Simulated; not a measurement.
**AlO2: density, localisation and related maps**

Input

```
crystal:
  lattice:
    - [4.0795943433, 0.0, 0.0]
    - [0.0, 4.0795943433, 0.0]
    - [0.0, 0.0, 4.0795943433]
  atoms:
    - { symbol: Al, position: [0.0, 0.0, 0.0] }
    - { symbol: Al, position: [0.5, 0.5, 0.5] }
    - { symbol: O, position: [0.25, 0.25, 0.25], spin: 0.46 }
    - { symbol: O, position: [0.25, 0.75, 0.75], spin: 0.46 }
    - { symbol: O, position: [0.75, 0.75, 0.25], spin: 0.46 }
    - { symbol: O, position: [0.75, 0.25, 0.75], spin: 0.46 }
basis:
  ecutwfc: 420
kpoints:
  mp_grid: { grid: [10, 10, 10] }
hamiltonian:
  xc: pbe
scf:
  occupations: { method: gaussian, width: 0.1 }
output:
  forces: true
  stress: true
  eigenvalues: true
  populations: true
  write_density: true
  write_potential: true
  elf: true
  volumetric_format: npy
magnetization:
  spin_polarized: true
relax:
  adjacent_minimum: "off"
  f_tol: 0.01
  max_steps: 80
  cell: { stress_tol: 0.05 }
```

Run with:

```sh
dft run input.yaml --threads 1 --pin off --max-ram 2560MiB --backend cpu --events-out ev --progress --plain --runs-dir out
```

Below, planes, directions and counts refer to the conventional cell (a = 4.08 Å, b = 4.08 Å, c = 4.08 Å, α = 90.00°, β = 90.00°, γ = 90.00°).

The fields are those of the relaxed geometry.

Space group Pn-3m; started from the cuprite_224 prototype, which need not be the ambient phase; spin-polarised.

The calculation used an electronic-structure code, DFT PBE, scalar-relativistic, plane waves, PAW.

The density is the valence pseudo-density of a PAW calculation; it isn't the true density close to the nuclei.

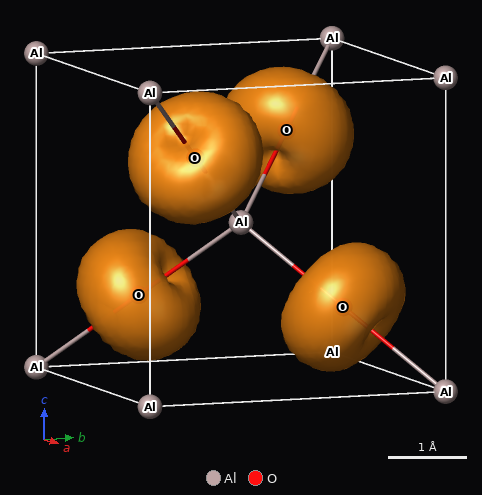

Figure 1. Isosurfaces of the spin density at +0.05 (orange) and −0.05 e/Å³ (purple), seen slightly off an axis. Sticks mark near contacts.

Q: Which atoms carry the moments, and with what signs?

A: The largest spin moments sit on O: +0.4 μB (×4) in one cell of 6 atoms: parallel moments (a ferromagnetic arrangement) in this solution. The cell of the calculation (6 atoms) carries 2.0 μB of net spin moment. Only one sign reaches the isovalue.

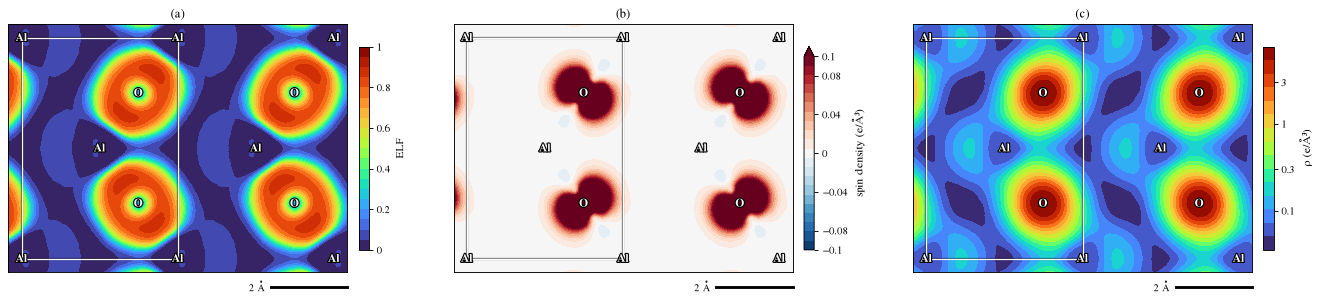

Figure 2. (a) ELF; (b) spin density (up minus down); (c) valence pseudo-density on the (011) plane of the conventional cell.

Q: Describe what can be read from this map.

A: The plane passes through Al and O nuclei. Al–O (1.77 Å): ρ at the midpoint is about 0.76 e/Å³; the ELF peaks at about 0.90 in the valence shell of O, 0.7 Å from its nucleus, and is about 0.85 at the midpoint. Between the atoms the lowest density in this plane is 0.04 e/Å³.

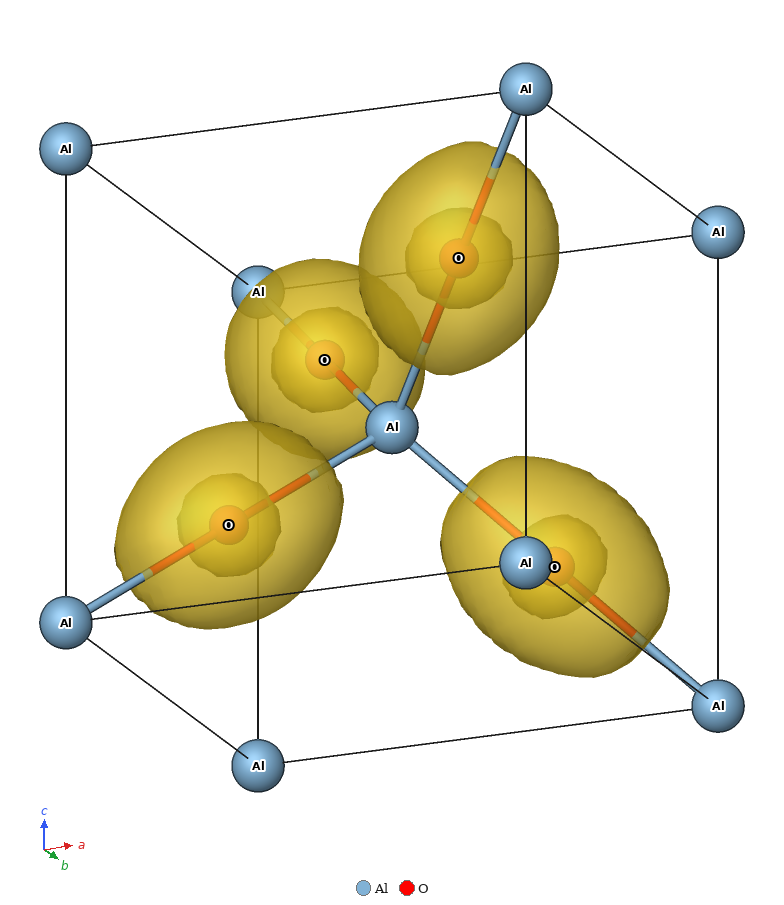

Figure 3. Isosurface of the electron localisation function at 0.75 (yellow), seen at an oblique angle. Core shells and regions of very low density are left out. Sticks mark near contacts.

Q: Identify the bonds, lone pairs and shells in this picture.

A: The surface consists of four regions on O in which the atom's valence shell and bonds are merged, counted in one cell of 6 atoms. Any copies at cell faces, edges or corners count once.

Q: Does the calculation make it a metal, or give it a gap?

A: It is metallic or semimetallic at this level of theory: no gap opens.

The PBE cell relaxation behind this (6 atoms in its input) needed 21 s on one thread of Intel Xeon 6975P-C (Granite Rapids), with a peak memory of 0.46 GiB. The host was shared, so the time is rough. The program was a development build.
